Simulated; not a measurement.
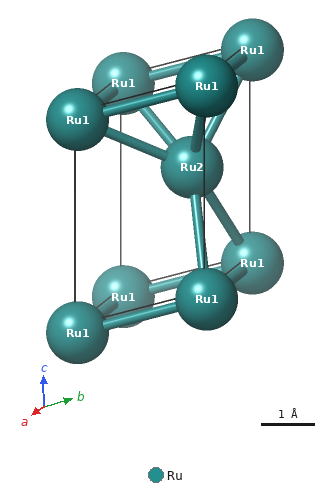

Fig. 1: The structure (ball-and-stick view of the reduced cell, seen slightly off an axis; atoms are numbered from 1 in the order of the input). Near neighbours in the crystal (not all of them lie inside the picture): Ru has 10 Ru at 2.56 to 2.75 Å.

# What a change does: single-point calculation on Ru

System: Ru (2 atoms in the cell).
Method of the first run: DFT, BLYP, plane waves (420 eV) with PAW, scalar-relativistic, no spin polarisation.

Text and figures count atoms from 1; the logs count them from 0 in places.

**Input file, the first run**
```yaml
crystal:
  lattice:
    - [-3.029521205, 2.6129877386, 1.3437840106]
    - [2.6129877386, -3.029521205, 1.3437840106]
    - [2.291964908, 2.291964908, -2.1066658172]
  atoms:
    - { symbol: Ru, position: [0.980038841, 0.019961159, 0.0] }
    - { symbol: Ru, position: [0.769961159, 0.230038841, 0.5] }
hamiltonian:
  xc: blyp
  pseudopotentials:
    kind: paw
    paw:
      Ru: "pseudopotentials/Ru.paw"
basis:
  ecutwfc: 420
  fft_grid_basis: typed
kpoints:
  mp_grid: { grid: [18, 18, 13], shift: [0, 0, 0] }
magnetization:
  spin_polarized: false
scf:
  occupations: { method: fermi_dirac, width: 0.1 }
  lower_state_search: "off"
output:
  stress: true
  write_density: true
  write_potential: true
  elf: true
  volumetric_format: npy
```

Hardware: 2 threads of an Arm (aarch64) CPU, shared host.

**Output, shortened to warnings, some set-up lines, iterations and results (the first run)**
```
Basis set: ecut = 420 eV, 601 PW (Γ), exchange–correlation on 60×60×54 points (8 copies of the dense FFT grid, shifted against one another)
Symmetry: 4 space group operations
k-points: 1117 of 4212
Initial density: superposition of atomic densities (neutral atoms: chi_scale 0, normalization atom), corrected by the library's trained network
[...]
SCF iter   1: F=—  HF=-11784.428002 eV  |F-HF|=—  |Δ(HF+E_count)|=         —  Δρ=1.67e-2  dr2=7.69e-2  ethr=1.77e-3  ⟨swp⟩=4.9  Hψ=88712  notcnv=0
SCF iter   2: F=—  HF=-11784.416575 eV  |F-HF|=—  |Δ(HF+E_count)|=   1.14e-2  Δρ=9.37e-3  dr2=2.57e-2  ethr=2.40e-4  ⟨swp⟩=1.1  Hψ=31360  notcnv=0
SCF iter   3: F=—  HF=-11784.411917 eV  |F-HF|=—  |Δ(HF+E_count)|=   4.66e-3  Δρ=1.23e-3  dr2=5.94e-4  ethr=8.03e-5  ⟨swp⟩=2.0  Hψ=32439  notcnv=0
SCF iter   4: F=—  HF=-11784.412002 eV  |F-HF|=—  |Δ(HF+E_count)|=   8.47e-5  Δρ=9.62e-4  dr2=7.05e-4  ethr=1.86e-6  ⟨swp⟩=2.0  Hψ=40870  notcnv=0
SCF iter   5: F=—  HF=-11784.411805 eV  |F-HF|=—  |Δ(HF+E_count)|=   1.97e-4  Δρ=1.43e-4  dr2=4.61e-6  ethr=1.86e-6  ⟨swp⟩=2.0  Hψ=31369  notcnv=0
SCF iter   6: F=—  HF=-11784.411804 eV  |F-HF|=—  |Δ(HF+E_count)|=   1.13e-6  Δρ=2.88e-5  dr2=1.20e-7  ethr=1.44e-8  ⟨swp⟩=2.2  Hψ=35979  notcnv=0
SCF iter   7: F=-11784.411804 eV  HF=-11784.411804 eV  |F-HF|=1.45e-9  |Δ(HF+E_count)|=   8.43e-8  Δρ=6.69e-6  dr2=7.48e-9  ethr=3.13e-10  ⟨swp⟩=8.9  Hψ=152973  notcnv=0
SCF 1 converged in 7 iterations: F = -11784.411804 eV  dr2 = 7.48e-9
SCF converged after 7 iterations
Free energy (F): -11784.411804 eV
Harris-Foulkes:  -11784.411804 eV  (|F-HF|=1.45e-9)
Internal energy: -11784.355864 eV  (E = F + TS)
E sigma→0 (E₀):  -11784.383834 eV
Entropy (-TS):   -0.055940 eV (-27.970 meV/atom)
Fermi energy:    21.510553 eV
--- Per-component energies (eV) ---
  E_band       = -164.845390
  E_kinetic    = 1030.389891
  E_local      = -2873.291316  (includes V_loc(G=0)·N_el)
  E_nonlocal   = 687.750917
  E_hartree    = 950.762898
  E_xc         = -374.233027
  E_vxc        = -468.974453  (∫ρ·V_xc dr)
  E_paw        = -6956.781964  (= ΣΔE_a)
  E_vpaw       = -442.250201  (= ΣTr[D̂ρ^β])
  E_aug_tail   = -0.000431  (compensation charges beyond the density's cutoff)
  E_ewald      = -4249.130982
  E_core_change = 0.178150  (= ΣΔE_core)
  E_smearing   = -0.055940  (= −TS)
  E_closure    = 0.000000  (closes the sum)
  Σ components = -11784.411804   (vs F -11784.411804, Δ=0.00e0)
--- Stress (GPa, compression-positive) ---
       11.321193      -0.041594       0.323597
       -0.041594      11.321193       0.323597
        0.323597       0.323597       9.387278
  P = ⅓ Tr σ = 10.6766 GPa (106.766 kbar)
```

For the second run the input was changed thus:
```diff
-    - [-3.029521205, 2.6129877386, 1.3437840106]
-    - [2.6129877386, -3.029521205, 1.3437840106]
-    - [2.291964908, 2.291964908, -2.1066658172]
+    - [-3.150829025, 2.7176167624, 1.3975916911]
+    - [2.7176167624, -3.150829025, 1.3975916911]
+    - [2.3837395641, 2.3837395641, -2.1910207435]
```

Predict how the results change.

With the same functional and potentials, the second run lies 43.0 meV per atom higher. The pressure goes from 10.68 to −15.02 GPa. The volume per atom goes from 14.90 to 16.77 Å³. The number of SCF iterations is the same. The plane waves at Γ go from 601 to 661.

**Output, shortened to warnings, some set-up lines, iterations and results (the second run)**
```
Basis set: ecut = 420 eV, 661 PW (Γ), exchange–correlation on 60×60×54 points (8 copies of the dense FFT grid, shifted against one another)
Symmetry: 4 space group operations
k-points: 1117 of 4212
Initial density: superposition of atomic densities (neutral atoms: chi_scale 0, normalization atom), corrected by the library's trained network
[...]
SCF iter   1: F=—  HF=-11784.342053 eV  |F-HF|=—  |Δ(HF+E_count)|=         —  Δρ=1.54e-2  dr2=8.17e-2  ethr=1.77e-3  ⟨swp⟩=4.8  Hψ=87002  notcnv=0
SCF iter   2: F=—  HF=-11784.328450 eV  |F-HF|=—  |Δ(HF+E_count)|=   1.36e-2  Δρ=7.93e-3  dr2=2.20e-2  ethr=2.55e-4  ⟨swp⟩=1.6  Hψ=32194  notcnv=0
SCF iter   3: F=—  HF=-11784.325701 eV  |F-HF|=—  |Δ(HF+E_count)|=   2.75e-3  Δρ=1.97e-3  dr2=1.12e-3  ethr=6.87e-5  ⟨swp⟩=2.0  Hψ=30925  notcnv=0
SCF iter   4: F=—  HF=-11784.325773 eV  |F-HF|=—  |Δ(HF+E_count)|=   7.15e-5  Δρ=4.72e-4  dr2=7.90e-5  ethr=3.50e-6  ⟨swp⟩=2.5  Hψ=34887  notcnv=0
SCF iter   5: F=—  HF=-11784.325788 eV  |F-HF|=—  |Δ(HF+E_count)|=   1.52e-5  Δρ=1.48e-4  dr2=5.81e-6  ethr=2.47e-7  ⟨swp⟩=2.0  Hψ=31760  notcnv=0
SCF iter   6: F=—  HF=-11784.325791 eV  |F-HF|=—  |Δ(HF+E_count)|=   3.19e-6  Δρ=2.66e-5  dr2=1.71e-7  ethr=1.81e-8  ⟨swp⟩=2.0  Hψ=31593  notcnv=0
SCF iter   7: F=-11784.325791 eV  HF=-11784.325791 eV  |F-HF|=6.39e-9  |Δ(HF+E_count)|=   1.17e-7  Δρ=6.86e-6  dr2=1.30e-8  ethr=3.13e-10  ⟨swp⟩=8.6  Hψ=152764  notcnv=0
SCF 1 converged in 7 iterations: F = -11784.325791 eV  dr2 = 1.30e-8
SCF converged after 7 iterations
Free energy (F): -11784.325791 eV
Harris-Foulkes:  -11784.325791 eV  (|F-HF|=6.39e-9)
Internal energy: -11784.257939 eV  (E = F + TS)
E sigma→0 (E₀):  -11784.291865 eV
Entropy (-TS):   -0.067852 eV (-33.926 meV/atom)
Fermi energy:    18.559478 eV
--- Per-component energies (eV) ---
  E_band       = -249.417967
  E_kinetic    = 1022.448792
  E_local      = -3109.442017  (includes V_loc(G=0)·N_el)
  E_nonlocal   = 687.241068
  E_hartree    = 1028.456189
  E_xc         = -371.329839
  E_vxc        = -464.970655  (∫ρ·V_xc dr)
  E_paw        = -6956.271629  (= ΣΔE_a)
  E_vpaw       = -441.606465  (= ΣTr[D̂ρ^β])
  E_aug_tail   = -0.000432  (compensation charges beyond the density's cutoff)
  E_ewald      = -4085.538222
  E_core_change = 0.178150  (= ΣΔE_core)
  E_smearing   = -0.067852  (= −TS)
  E_closure    = 0.000000  (closes the sum)
  Σ components = -11784.325791   (vs F -11784.325791, Δ=0.00e0)
--- Stress (GPa, compression-positive) ---
      -15.798772       0.046631      -0.359939
        0.046631     -15.798772      -0.359939
       -0.359939      -0.359939     -13.468026
  P = ⅓ Tr σ = -15.0219 GPa (-150.219 kbar)
```

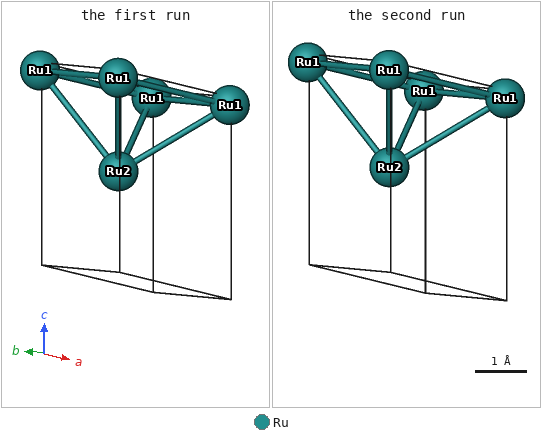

Fig. 2: The two input geometries at one scale (ball-and-stick view of the reduced cell, seen at an oblique angle). No atom moves by more than 0.005 Å relative to the cell. The drawn cell changes as follows: a 2.715 → 2.824 Å (+4.0 %), b 2.751 → 2.862 Å (+4.0 %), c 4.220 → 4.389 Å (+4.0 %); the volume changes by +12.5 %. Among the contacts that change: Ru1–Ru1 2.751 → 2.862 Å, Ru1–Ru2 2.682 → 2.790 Å.

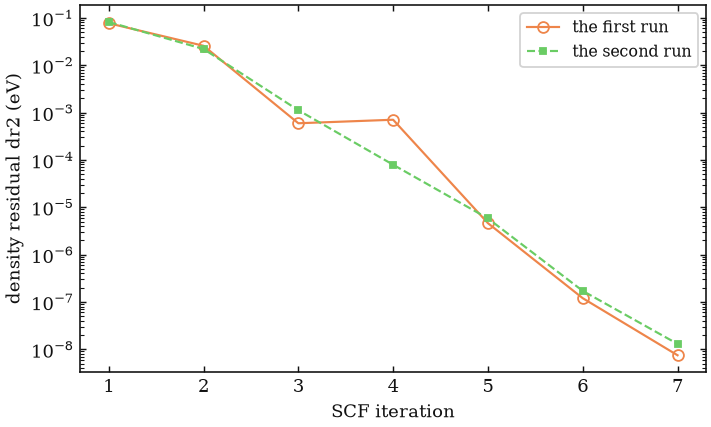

Fig. 3: Convergence of the two runs: density residual dr2 against the SCF iteration. The first run takes 7 iterations in all, and the second run takes 7.

**The two runs side by side**

| quantity | the first run | the second run |
| --- | --- | --- |
| outcome | converged | converged |
| free energy per atom (eV) | −5892.2059 | −5892.1629 |
| energy per atom, smearing taken to zero (eV) | −5892.1919 | −5892.1459 |
| pressure (GPa) | 10.68 | −15.02 |
| volume per atom (Å³) | 14.90 | 16.77 |
| SCF iterations | 7 | 7 |
| irreducible k-points | 1117 | 1117 |
| plane waves at Γ | 601 | 661 |
| wall time (shared host) | 30 s | 29 s |

For the first run: The cell is under a pressure of 10.7 GPa at this level, so it is not at its equilibrium volume. For the second run: The cell is under a tension of 15.0 GPa at this level, so it is not at its equilibrium volume.
